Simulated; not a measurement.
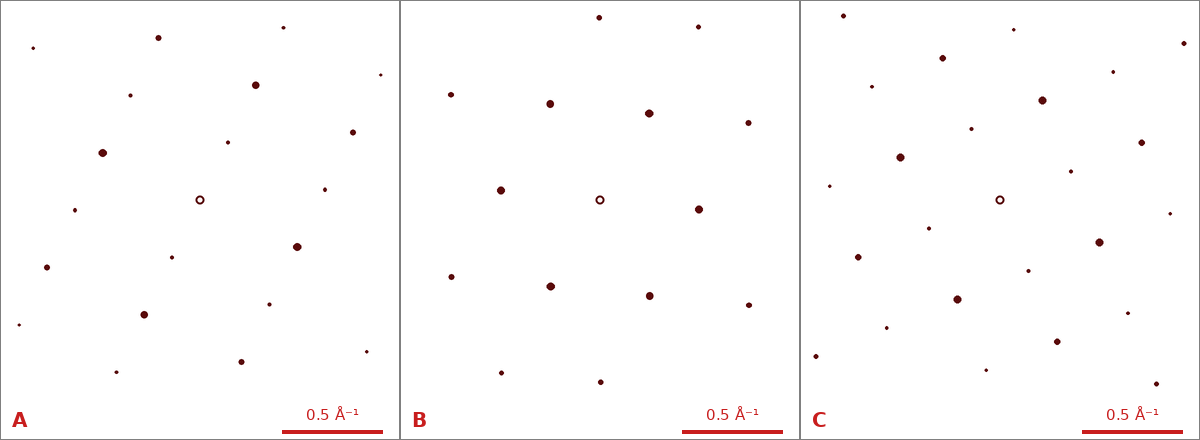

Simulated selected-area electron diffraction patterns (120 kV, kinematic approximation, thin crystal, B = 0.5 Å² for all atoms).

All three come from CoSi, space group P4/mmm (No. 123), a = 2.62 Å, c = 3.14 Å. Structure: coordinates from a relaxation with DFT PBE, scalar-relativistic, plane waves, PAW; the starting structure was generated, so it need not be a known form of this composition.

> Assign the zone axes [001], [110], [111] to A, B and C.

A is [110]: rectangular net of 0 0 1 at d = 3.14 Å and 1 -1 0 at d = 1.85 Å, at 90.0°. B is [111]: centred rectangular net of -1 0 1 at d = 2.01 Å and 0 -1 1 at d = 2.01 Å, at 65.8°. C is [001]: square net of 1 0 0 at d = 2.62 Å and 0 1 0 at d = 2.62 Å, at 90.0°.

Run time: the PBE cell relaxation behind this (2 atoms in its input) took 17 s on one thread of Arm Neoverse V1, with a peak memory of 0.4 GiB. The host was shared, so the time is rough. The program was a development build.
